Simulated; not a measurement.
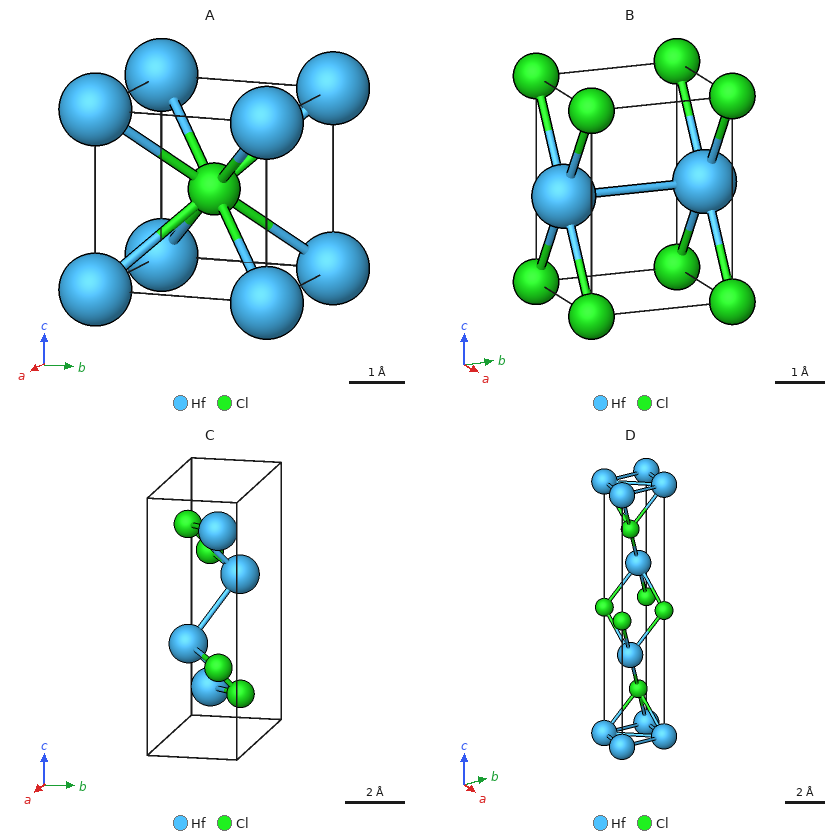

Four structures of HfCl, each relaxed to rest (conventional cells in solid outline, small ones repeated, each panel with its own scale). Method: DFT PBE, scalar-relativistic, plane waves, PAW, without spin polarisation.

Name the structure in each panel.

A: caesium chloride (CsCl, B2) type, Pm-3m; B: 2 atoms a cell on a primitive orthorhombic lattice, Pmmm; C: 8 atoms a cell on a primitive orthorhombic lattice, Pnma; D: 6 atoms a cell on a rhombohedral (trigonal R) lattice, R-3m.

Which of these is lowest in energy, and how far above it do the others lie?

C, then D (+68 meV/atom), B (+120 meV/atom) and A (+564 meV/atom), energies at zero smearing.

Collect the results in a table.

| panel | structure | E − E(lowest) (meV/atom) | volume (Å³/atom) | gap (eV) |
| --- | --- | --- | --- | --- |
| C | Pnma | 0 | 23.1 | metal |
| D | R-3m | 68 | 19.1 | metal |
| B | Pmmm | 120 | 21.0 | metal |
| A | Pm-3m | 564 | 18.7 | metal |

Some of these may be structure types tried for this composition rather than known phases, and the most stable form need not be among them. Gaps are taken on the k-mesh, the band path or extra points of each run.

Timing: 4 timed runs behind this (PBE cell relaxation; inputs of 2 to 8 atoms) needed 31 s to 9.8 min of wall time each, on one thread of Intel Xeon Platinum 8259CL (Skylake/Cascade Lake). Launch command: `dft run input.yaml --threads 1 --pin off --max-ram 2560MiB --backend cpu --events-out ev --progress --plain --runs-dir out`. The hosts were shared with other jobs. The program was a development build.
